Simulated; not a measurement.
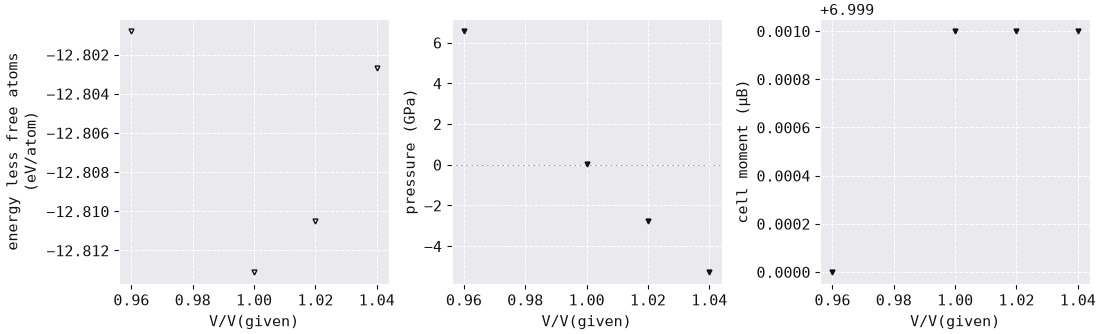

The picture above shows the energy less free atoms, pressure and cell moment against V/V(given) for GdN, space group Fm-3m (No. 225) (cell built by us, not taken from a database).

Starting cell:
```yaml
crystal:
  lattice:
    - [0.00000, 2.49179, 2.49179]
    - [2.49179, 0.00000, 2.49179]
    - [2.49179, 2.49179, 0.00000]
  atoms:
    - { symbol: Gd, position: [0.00000, 0.00000, 0.00000] }
    - { symbol: N, position: [0.50000, 0.50000, 0.50000] }
```

Computed with an electronic-structure code: periodic Kohn-Sham DFT of a crystal at fixed atoms, scaled to the stated factor times the given cell; pressure positive in compression, energy less spherical unpolarised free atoms. Level: PBE, collinear spin. The state reached is ferromagnetic.

- method: all-electron LAPW
- relativity: scalar
- k mesh: 15×15×15
- occupations: Fermi–Dirac
- smearing width: 0.05 eV
- basis error target: 0.25 (meV/atom)
- nucleus: Gaussian

V(given) is 15.47 Å³/atom.

The point at V/V(given) 0.98 is left out of the plot. What does the calculation give there?

| V/V(given) | energy less free atoms (eV/atom) | pressure (GPa) | cell moment (μB) |
| --- | --- | --- | --- |
| 0.98 | −12.8101 | 3.1 | 7.000 |

Keep in mind: no spin-orbit coupling on heavy atoms; open f shell, the state may not be the lowest.

Cost: 5 timed runs behind this (inputs of 2 atoms) took 1.8 to 2 min of wall time each (median 1.9 min), on one thread (processor not recorded). The program was a development build.
